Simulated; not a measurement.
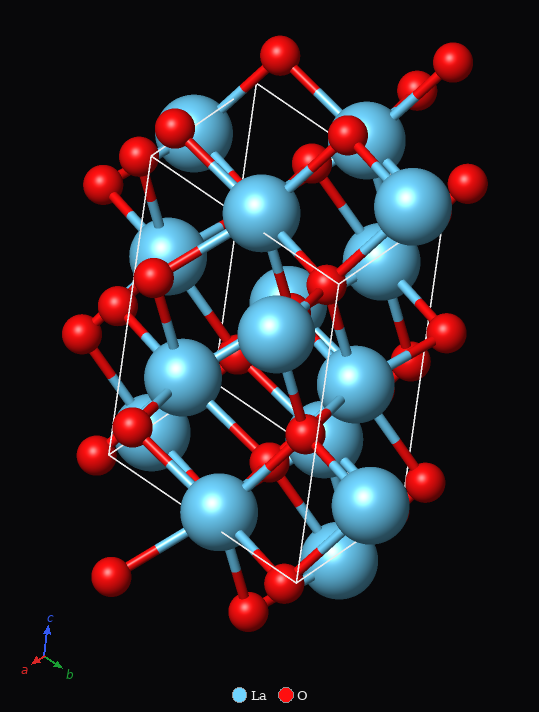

Ball-and-stick drawing of the structure, looking slightly off an axis. Atoms at the boundary of the simulation cell (the box) are drawn once for each face, edge or corner they touch. Neighbours across the faces are drawn wherever a bond reaches them.

The run was set up as follows:
```yaml
crystal:
  lattice:
    - [6.0070853297, -2.9626148891, 0.4670069183]
    - [6.0070853297, 2.9626148891, 0.4670069183]
    - [-3.4110091197, 0.0, 4.9701915114]
  atoms:
    - { symbol: La, position: [0.8391927833, 0.2332486336, 0.31953228] }
    - { symbol: La, position: [0.5501461588, 0.944202022, 0.5304853484] }
    - { symbol: La, position: [0.2332486336, 0.8391927833, -0.18046772] }
    - { symbol: La, position: [0.944202022, 0.5501461588, 1.0304853484] }
    - { symbol: O, position: [0.1792436913, 0.179241346, 0.7125544217] }
    - { symbol: O, position: [0.8917026275, 0.8916921825, 0.9250087794] }
    - { symbol: O, position: [0.6041534418, 0.6041511131, 1.1374631707] }
    - { symbol: O, position: [0.179241346, 0.1792436913, 0.2125544217] }
    - { symbol: O, position: [0.8916921825, 0.8917026275, 0.4250087794] }
    - { symbol: O, position: [0.6041511131, 0.6041534418, 0.6374631707] }
kpoints:
  mp_grid: { grid: [6, 6, 6] }
  band_path:
    path:
      - [0.0, 0.0, 0.0]
      - [0.5000019801, 0.5000019801, -3.9602e-06]
      - [0.6693850778, 0.3306188824, -3.9602e-06]
      - [0.3306169023, -0.3306169023, 0.0]
      - [-0.333439979, -0.333439979, 0.666879958]
      - [0.3334419591, 0.3334419591, 0.3331160817]
      - [0.0, -0.5, 0.5]
      - [0.2500009901, -0.2499990099, 0.4999980199]
      - [9.901e-07, 9.901e-07, 0.4999980199]
    npoints: 1
hamiltonian:
  xc: r2scan
  dispersion: rvv10
scf:
  occupations: { method: fermi_dirac, width: 0.03 }
  n_extra_bands: 6
output:
  forces: true
  stress: true
  eigenvalues: true
  write_density: true
  write_potential: true
  elf: true
  volumetric_format: npy
```
Run as:
```sh
dft run input.yaml --threads 4 --pin off --max-ram 4608MiB --backend cpu --events-out ev --progress --plain --runs-dir out
```

Theory: DFT, r2SCAN+rVV10, plane waves, PAW. Numerical settings: plane waves up to 500 eV, a 6×6×6 mesh of k-points, Fermi-Dirac smearing of 0.03 eV, no spin polarisation.

Question: Is the electronic structure metallic or gapped?

Answer: An insulator at this level, with a gap of 3.19 eV, indirect; the smallest direct gap is 3.54 eV.

Question: Would the cell expand or shrink if it could?

Answer: The computed pressure is 0.0 GPa, close to zero.

The structure comes from a structure type filled with these elements by a generator (whether the compound takes this form wasn't checked). Earlier steps of the study may have refined or changed the cell and positions. It went into a calculation with the program.

Cost: the r2SCAN+rVV10 single point behind this (10 atoms in its input) took 82 s of wall time on 4 threads of Arm Neoverse N1, with a peak memory of 1.6 GiB. The host was shared, so the time is rough. The program was a development build.
